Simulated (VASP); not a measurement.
**Rh: a changed input and its effect**

System: Rh (Im-3m, 1 atom in the cell).
Method of run 1: Kohn-Sham DFT of a periodic cell, PBEsol, VASP PAW PBE potentials, recommended, no spin polarisation (VASP 6.6.1).

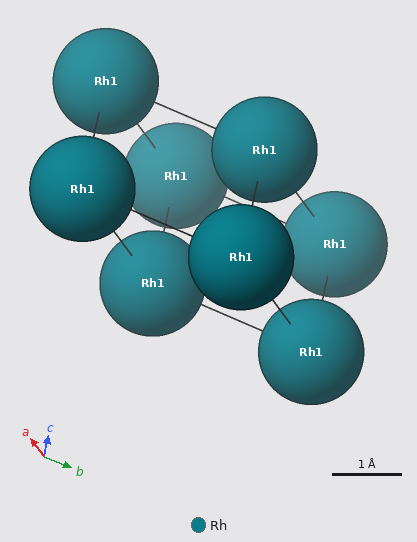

**Figure 1.** The structure (spheres-only view of the cell of the calculation, seen at an oblique angle; atoms are numbered from 1 in the order of the input).

**INCAR, run 1**
```
  PREC = Accurate
  ENCUT = 700
  EDIFF = 1E-6
  ISMEAR = 0
  SIGMA = 0.1
  LREAL = F
  LASPH = T
  NELM = 80
  ALGO = Normal
  ISIF = 2
  LWAVE = F
  LCHARG = F
  GGA = PS
```

**KPOINTS, run 1**
```
regular mesh
0
Gamma
  20 20 20
```

**POSCAR, run 1**
```
Rh
1.0
   -1.5138500000      1.5138500000      1.5138500000
    1.5138500000     -1.5138500000      1.5138500000
    1.5138500000      1.5138500000     -1.5138500000
Rh
1
Direct
    0.0000000000      0.0000000000      0.0000000000
```

Command:
```bash
cat potpaw_PBE.64/Rh_pv/POTCAR > POTCAR
mpirun -np 1 vasp_std > vasp.out
```

Hardware: 1 thread of Intel Xeon (Granite Rapids), 64 GiB of memory available, shared host.

**OSZICAR and lines of OUTCAR (run 1)**
```
N       E                     dE             d eps       ncg     rms          rms(c)
DAV:   1     0.135617306460E+03    0.13562E+03   -0.11033E+04  5632   0.182E+03
DAV:   2    -0.646878466073E+01   -0.14209E+03   -0.13645E+03  5782   0.434E+02
DAV:   3    -0.827445411109E+01   -0.18057E+01   -0.17782E+01  6349   0.543E+01
DAV:   4    -0.828562629808E+01   -0.11172E-01   -0.11170E-01  6141   0.445E+00
DAV:   5    -0.828579555012E+01   -0.16925E-03   -0.16925E-03  6314   0.520E-01    0.112E+01
DAV:   6    -0.778057404555E+01    0.50522E+00   -0.12304E+00  5848   0.160E+01    0.392E+00
DAV:   7    -0.776179495900E+01    0.18779E-01   -0.24700E-02  6241   0.194E+00    0.184E+00
DAV:   8    -0.775781610622E+01    0.39789E-02   -0.42886E-03  5800   0.108E+00    0.198E-01
DAV:   9    -0.775768087643E+01    0.13523E-03   -0.15340E-04  6328   0.209E-01    0.307E-02
DAV:  10    -0.775768581888E+01   -0.49425E-05   -0.26241E-06  5685   0.239E-02    0.151E-03
DAV:  11    -0.775768573088E+01    0.88005E-07   -0.16093E-07  3080   0.563E-03
   1 F= -.77576857E+01 E0= -.77511154E+01  d E =-.131406E-01
[... from OUTCAR:]
  free energy    TOTEN  =        -7.75768573 eV
  energy without entropy =       -7.74454509  energy(sigma->0) =       -7.75111541
 E-fermi :  11.4072     XC(G=0): -14.1405     alpha+bet :-18.6116
  free  energy   TOTEN  =        -7.7576857309 eV
  energy  without entropy=       -7.7445450921  energy(sigma->0) =       -7.75111541
```

For run 2 the input was changed thus:
```diff
-  ENCUT = 700
+  ENCUT = 520
-  GGA = PS
+  METAGGA = R2SCAN
+  LMIXTAU = T
```

How does run 2 compare with run 1?

The total energies belong to different methods, so their difference says nothing on which is more stable or more accurate. The pressure goes from 0.20 to 5.48 GPa. The functional changes from PBEsol to R2SCAN. The SCF takes 15 iterations against 11. The plane waves at Γ go from 603.0 to 386.0. On the same kind of shared host run 2 took about 4.8 times as long.

**OSZICAR and lines of OUTCAR (run 2)**
```
N       E                     dE             d eps       ncg     rms          rms(c)
DAV:   1     0.982627976184E+02    0.98263E+02   -0.95346E+03  5643   0.149E+03
DAV:   2    -0.269742627724E+02   -0.12524E+03   -0.12029E+03  5830   0.398E+02
DAV:   3    -0.286021666541E+02   -0.16279E+01   -0.16050E+01  6415   0.515E+01
DAV:   4    -0.286132966045E+02   -0.11130E-01   -0.11126E-01  6440   0.431E+00
DAV:   5    -0.286135338159E+02   -0.23721E-03   -0.23720E-03  6769   0.518E-01    0.129E+01
DAV:   6    -0.235143847339E+02    0.50991E+01   -0.62309E+00  5872   0.371E+01    0.332E+00
DAV:   7    -0.237596235384E+02   -0.24524E+00   -0.56156E-01  5692   0.111E+01    0.268E+00
DAV:   8    -0.237674526867E+02   -0.78291E-02   -0.36534E-02  5989   0.252E+00    0.519E-01
DAV:   9    -0.237720218783E+02   -0.45692E-02   -0.19846E-02  5932   0.173E+00    0.164E-01
DAV:  10    -0.237707689758E+02    0.12529E-02   -0.16220E-03  6232   0.556E-01    0.910E-02
DAV:  11    -0.237709077773E+02   -0.13880E-03   -0.29178E-04  6385   0.232E-01    0.123E-02
DAV:  12    -0.237708608737E+02    0.46904E-04   -0.37330E-05  6199   0.682E-02    0.238E-02
DAV:  13    -0.237708901006E+02   -0.29227E-04   -0.13673E-05  6199   0.526E-02    0.982E-03
DAV:  14    -0.237708988903E+02   -0.87897E-05   -0.39731E-06  6154   0.199E-02    0.383E-03
DAV:  15    -0.237708993186E+02   -0.42834E-06   -0.29451E-07  3248   0.586E-03
   1 F= -.23770899E+02 E0= -.23765249E+02  d E =-.113003E-01
[... from OUTCAR:]
  free energy    TOTEN  =       -23.77089932 eV
  energy without entropy =      -23.75959903  energy(sigma->0) =      -23.76524918
 E-fermi :  11.3571     XC(G=0): -15.0928     alpha+bet :-18.6116
  free  energy   TOTEN  =       -23.7708993186 eV
  energy  without entropy=      -23.7595990314  energy(sigma->0) =      -23.76524918
```

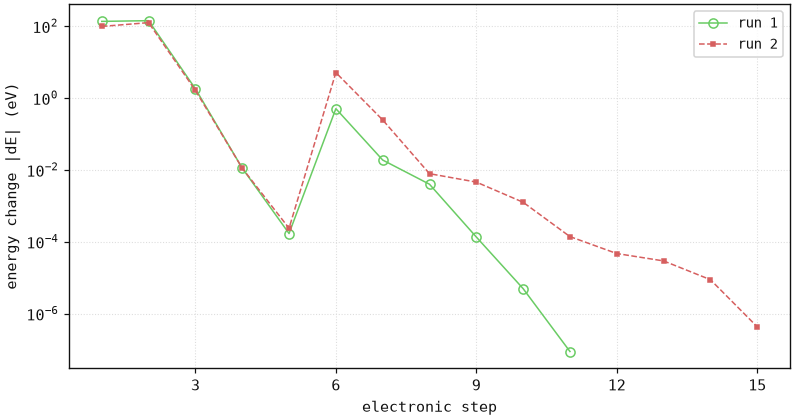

**Figure 2.** Convergence of the two runs: energy change |dE| against the electronic step. Run 1 takes 11 steps in all, and run 2 takes 15.

**The two runs side by side**

| quantity | run 1 | run 2 |
| --- | --- | --- |
| outcome | converged | converged |
| free energy per atom (eV) | −7.7577 | −23.7709 |
| energy per atom, smearing taken to zero (eV) | −7.7511 | −23.7652 |
| gap on the mesh (eV) | 0.00 | 0.00 |
| pressure (GPa) | 0.20 | 5.48 |
| largest force (eV/Å) | 0.000 | 0.000 |
| SCF iterations | 11 | 15 |
| irreducible k-points | 256 | 256 |
| plane waves at Γ | 603 | 386 |

For run 2: The cell is under a pressure of 5.5 GPa at this level, so it is not at its volume of zero pressure.

Wall time of the runs: PBEsol single point, 13 s; r2SCAN single point, 61 s. They ran on one MPI rank of Intel Xeon 6975P-C (Granite Rapids). This isn't a like-for-like benchmark. The machines were shared with other jobs.
